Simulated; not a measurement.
# Band-structure calculation, with input and output: Na$_{3}$P

- system: Na$_{3}$P (4 atoms in the cell)
- method: DFT, PBE, plane waves, PAW, no spin polarisation

The structure was built on a prototype by a generator. The geometry comes from this level: r2SCAN (a point of a series of strains). It belongs to a series of runs on one base structure; here: uniaxial_x strain +3.0%. Figures and captions count atoms from 1; the log counts them from 0 in places.

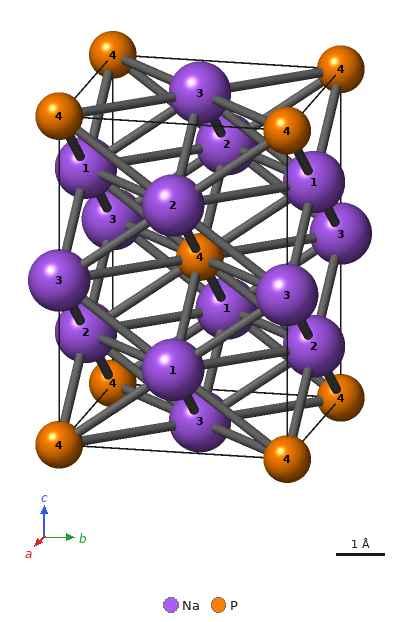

*The input geometry (ball-and-stick view of the cell 2 times as large as that of the calculation, set on its symmetry axes, seen slightly off an axis; atoms are numbered from 1 in the order of the input).*

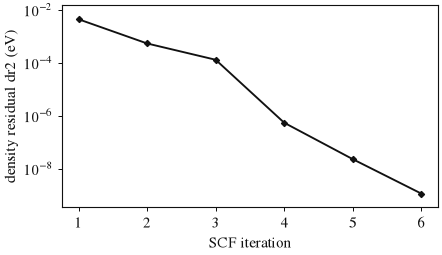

*Convergence of the self-consistent field: density residual dr2 against the SCF iteration.*

The residual falls at every step.

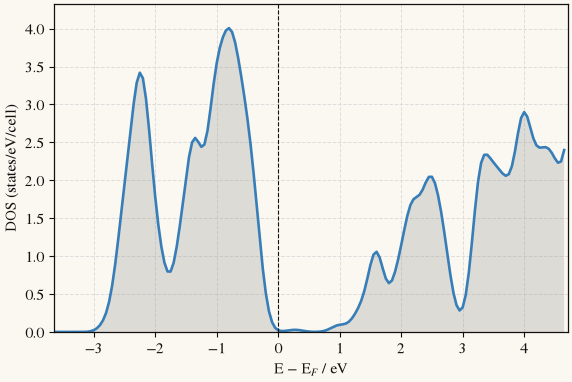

*Density of states (the curve is built from the levels of the k mesh with Gaussians 0.3 eV wide, which also blur the band edges), with energies from the Fermi level.*

Small ripples come from the finite k-point mesh.

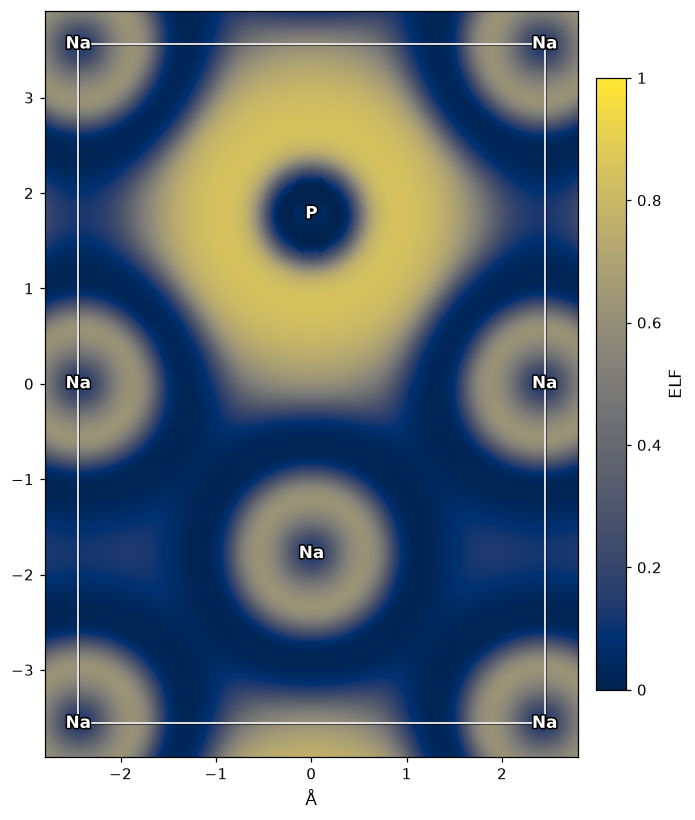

*ELF on the (100) plane of the conventional cell.*

Atoms in the plane: Na and P. Na–Na (3.03 Å): the ELF is about 0.05 at the midpoint. Na–P (3.03 Å): the ELF is about 0.60 at the midpoint (two separate closed shells). The strong features right at Na lie inside the PAW spheres (semicore, d or f shells) and say nothing about bonding. Core electrons are frozen (PAW), so the fields are smoothed inside the atomic spheres.

The input and output of the run follow.

### Input
```yaml
crystal:
  lattice:
    - [0.0, 3.4581219309, 3.4581219309]
    - [3.5618655888, 0.0, 3.4581219309]
    - [3.5618655888, 3.4581219309, 0.0]
  atoms:
    - { symbol: Na, position: [0.25, 0.25, 0.25] }
    - { symbol: Na, position: [0.75, 0.75, 0.75] }
    - { symbol: Na, position: [0.5, 0.5, 0.5] }
    - { symbol: P, position: [0.0, 0.0, 0.0] }
kpoints:
  mp_grid: { grid: [6, 6, 6] }
  band_path:
    path:
      - [0.0, 0.0, 0.0]
      - [0.5, 0.0, 0.5]
      - [0.625, 0.25, 0.625]
      - [0.375, 0.375, 0.75]
      - [0.5, 0.5, 0.5]
      - [0.5, 0.25, 0.75]
      - [0.0, -0.052083, 0.052083]
    npoints: 1
hamiltonian:
  xc: pbe
scf:
  occupations: { method: fermi_dirac, width: 0.02 }
  n_extra_bands: 5
output:
  forces: true
  stress: true
  eigenvalues: true
  write_density: true
  write_potential: true
  elf: true
  volumetric_format: npy
```

Launch command:
```bash
dft run input.yaml --threads 2 --pin off --max-ram 2211MiB --backend cpu --events-out ev --progress --plain --runs-dir out
```

### The program's output
```
scf.n_extra_bands = 5 over 16 filled bands (N_el = 32.0): the run solves 21 bands
Engine: dft, x86_64-unknown-linux-gnu
Pseudopotentials: kind: paw
Pseudopotential: Na, paw, valence charge 9, recommended cutoff 420 eV (normal), Na.paw
Pseudopotential: P, paw, valence charge 5, recommended cutoff 420 eV (normal), P.paw
Functional definition: PBE
  parameter kappa = 0.804
  parameter beta = 0.06672455060314922
  exchange = pbe_x(kappa = kappa, mu = beta*pi^2/3)
  correlation = pbe_c(beta = beta)
Crystal: 4 atoms, lattice volume = 85.190 Å³
Basis set: ecut = 420 eV, 1663 PW (Γ), exchange–correlation on 72×72×72 points (8 copies of the dense FFT grid, shifted against one another)
Bands: 21, of which v1, the nominal top of the filled ones, is band 16 counted from 1 (15 counted from 0)
Symmetry: 16 space group operations
Space group: I4/mmm (ITA 139), of the structure as read, at distance tolerance 4.4e-5 Å
k-points: 30 of 216
Non-local potential: Na, projectors of the file, l = 0: 3, l = 1: 2, l = 2: 1
Non-local potential: P, projectors of the file, l = 0: 2, l = 1: 2, l = 2: 2
PAW form: soft (Blöchl's): semilocal exchange-correlation on the pseudo side does not see the compensation charge
PAW one-centre angular grid: Na, 110 points (default); XC on 64 Gauss nodes
PAW one-centre angular grid: P, 110 points (default); XC on 64 Gauss nodes
Initial density: superposition of atomic densities (neutral atoms: chi_scale 0, normalization atom), corrected by the library's trained network
Initial wavefunctions: pseudopotential atomic-orbital guess
Functional: x = pbe(κ = 0.804, μ = 0.2195149727645171), c = pbe(β = 0.06672455060314922)
SCF iter   1: F=—  HF=-5216.124938 eV  |F-HF|=—  |Δ(HF+E_count)|=         —  Δρ=1.28e-3  dr2=4.41e-3  ethr=1.77e-3  ⟨swp⟩=6.4  Hψ=2952  notcnv=0
preconditioner: auto → none  [insulator: Δε(μ)=0.583 eV  Ē_g=7.416 eV  σ=0.020 eV  W_gap=1.00  n_scr=14 (ndim 8)  ℏωp=11.4 eV  f_vac=0.000  D(μ)=0.00/eV (n_scr^D=0)  ε∞_Penn≈3.4]
SCF iter   2: F=—  HF=-5216.123650 eV  |F-HF|=—  |Δ(HF+E_count)|=   1.29e-3  Δρ=5.64e-4  dr2=5.37e-4  ethr=1.38e-5  ⟨swp⟩=2.4  Hψ=1126  notcnv=0  defer=28
SCF iter   3: F=—  HF=-5216.123599 eV  |F-HF|=—  |Δ(HF+E_count)|=   5.13e-5  Δρ=2.93e-4  dr2=1.30e-4  ethr=1.68e-6  ⟨swp⟩=2.0  Hψ=674  notcnv=0  defer=28
SCF iter   4: F=—  HF=-5216.123598 eV  |F-HF|=—  |Δ(HF+E_count)|=   6.83e-7  Δρ=3.30e-5  dr2=5.42e-7  ethr=4.08e-7  ⟨swp⟩=2.0  Hψ=721  notcnv=0  defer=28
SCF iter   5: F=—  HF=-5216.123582 eV  |F-HF|=—  |Δ(HF+E_count)|=   1.57e-5  Δρ=7.62e-6  dr2=2.28e-8  ethr=1.69e-9  ⟨swp⟩=2.1  Hψ=1084  notcnv=0  defer=28
SCF iter   6: F=-5216.123582 eV  HF=-5216.123582 eV  |F-HF|=2.25e-9  |Δ(HF+E_count)|=   1.55e-8  Δρ=1.54e-6  dr2=1.14e-9  ethr=7.14e-11  ⟨swp⟩=10.5  Hψ=4207  notcnv=0
SCF 1 converged in 6 iterations: F = -5216.123582 eV  dr2 = 1.14e-9
  greatest PAW one-centre occupation: 0.999 electrons in one spin orbital (limit 2), on the Na atom at site 1 (counted from 0), in its partial waves of l = 0
NSCF: frozen V_eff on 7 k-points
SCF converged after 6 iterations
Free energy (F): -5216.123582 eV
Harris-Foulkes:  -5216.123582 eV  (|F-HF|=2.25e-9)
Internal energy: -5216.123582 eV  (E = F + TS)
E sigma→0 (E₀):  -5216.123582 eV
Fermi energy:    4.273392 eV
--- Per-component energies (eV) ---
  E_band       = -637.766883
  E_kinetic    = 431.322057
  E_local      = -3936.135721  (includes V_loc(G=0)·N_el)
  E_nonlocal   = 379.311465
  E_hartree    = 1412.873952
  E_xc         = -178.723627
  E_vxc        = -211.460290  (∫ρ·V_xc dr)
  E_paw        = -1358.523930  (= ΣΔE_a)
  E_vpaw       = -126.551943  (= ΣTr[D̂ρ^β])
  E_aug_tail   = -0.000092  (compensation charges beyond the density's cutoff)
  E_ewald      = -1966.247687
  E_smearing   = -0.000000  (= −TS)
  E_closure    = 0.000000  (closes the sum)
  Σ components = -5216.123582   (vs F -5216.123582, Δ=0.00e0)
--- Forces (eV/Å), atoms counted from 1 ---
  atom   1  Na     0.00000000     0.00000000    -0.00000000
  atom   2  Na     0.00000000     0.00000000     0.00000000
  atom   3  Na     0.00000000    -0.00000000     0.00000000
  atom   4  P      0.00000000     0.00000000     0.00000000
  max |Σ_I F_I| component: 1.39e-17 eV/Å
--- Stress (GPa, compression-positive) ---
       -0.086626       0.000000       0.000000
        0.000000       0.170286       0.000000
        0.000000      -0.000000       0.170286
  P = ⅓ Tr σ = 0.0846 GPa (0.846 kbar)
--- Band table (eV; the first three rows and the last of 30) ---
  k-point 0: bands = ["-48.7426", "-47.6465", "-47.6415", "-20.6770", "-20.6601", "-20.6601", "-19.5931", "-19.5931", "-19.5801", "-19.5554", "-19.5554", "-19.5541", "-4.5176", "3.9685", "3.9775", "3.9775", "4.5428", "8.7842", "8.7977", "8.7977", "10.1602"]
  k-point 1: bands = ["-48.7425", "-47.6462", "-47.6419", "-20.6773", "-20.6605", "-20.6604", "-19.5905", "-19.5903", "-19.5782", "-19.5592", "-19.5579", "-19.5561", "-4.4242", "2.8860", "3.8967", "3.9239", "5.5950", "8.6202", "8.8442", "8.9375", "9.6694"]
  k-point 2: bands = ["-48.7424", "-47.6453", "-47.6428", "-20.6779", "-20.6613", "-20.6610", "-19.5836", "-19.5836", "-19.5736", "-19.5677", "-19.5645", "-19.5610", "-4.2209", "1.8900", "3.7634", "3.8279", "6.2289", "8.2675", "8.4812", "8.7450", "10.6268"]
  k-point 29: bands = ["-48.7424", "-47.6444", "-47.6438", "-20.6800", "-20.6625", "-20.6605", "-19.6028", "-19.5962", "-19.5737", "-19.5594", "-19.5526", "-19.5511", "-3.9848", "2.1442", "2.7454", "2.9387", "6.1423", "8.0132", "8.7456", "9.7090", "11.2497"]
```

### File v_z.tsv
```
# z_ang	v_es[eV]	v_tot[eV]
# format = dft-planar-average/11
# xc	pbe
# density_cutoff_ev	1680
# datasets	Na=:simpson_from_first_knot:soft	P=:simpson_from_first_knot:soft
# lattice	0.000000000	3.458121931	3.458121931
# lattice	3.561865589	0.000000000	3.458121931
# lattice	3.561865589	3.458121931	0.000000000
# sites	4
# site	11	1.780932794	1.729060965	1.729060965
# site	11	5.342798383	5.187182896	5.187182896
# site	11	3.561865589	3.458121931	3.458121931
# site	15	0.000000000	0.000000000	0.000000000
0.000000	3.135675e-1	-8.205426e0
0.137901	4.094686e-1	-8.099857e0
0.275801	6.836384e-1	-7.848981e0
0.413702	1.071607e0	-7.520472e0
0.551603	1.448136e0	-7.194315e0
0.689503	1.689863e0	-7.002920e0
0.827404	1.742108e0	-6.941728e0
0.965304	1.634624e0	-6.943058e0
1.103205	1.472262e0	-6.959512e0
1.241106	1.402332e0	-6.867534e0
1.379006	1.525003e0	-6.574905e0
1.516907	1.821101e0	-6.104253e0
1.654808	2.163199e0	-5.597980e0
1.792708	2.354999e0	-5.272371e0
1.930609	2.245790e0	-5.219033e0
2.068510	1.847405e0	-5.448565e0
2.206410	1.334223e0	-5.858655e0
2.344311	9.274401e-1	-6.154599e0
2.482211	7.762678e-1	-6.230742e0
2.620112	9.274401e-1	-6.154599e0
2.758013	1.334223e0	-5.858655e0
2.895913	1.847405e0	-5.448565e0
3.033814	2.245790e0	-5.219033e0
3.171715	2.354999e0	-5.272371e0
3.309615	2.163199e0	-5.597980e0
3.447516	1.821101e0	-6.104253e0
3.585416	1.525003e0	-6.574905e0
3.723317	1.402332e0	-6.867534e0
3.861218	1.472262e0	-6.959512e0
3.999118	1.634624e0	-6.943058e0
4.137019	1.742108e0	-6.941728e0
4.274920	1.689863e0	-7.002920e0
4.412820	1.448136e0	-7.194315e0
4.550721	1.071607e0	-7.520472e0
4.688622	6.836384e-1	-7.848981e0
4.826522	4.094686e-1	-8.099857e0
```

### Summary

| quantity | value |
| --- | --- |
| outcome | converged |
| space group (tolerance 0.01 Å) | I4/mmm (139) |
| electrons treated | 32 |
| free energy | −5216.1236 eV |
| Fermi energy | 4.273 eV |
| band gap | 0.57 eV |
| pressure | 0.08 GPa |
| largest force (length of the vector) | under 0.001 eV/Å |
| hardware | 2 threads of an x86-64 CPU, shared host |
| wall time | 5.8 s (CPU time 7.5 s) |
| peak memory | 0.38 GiB |
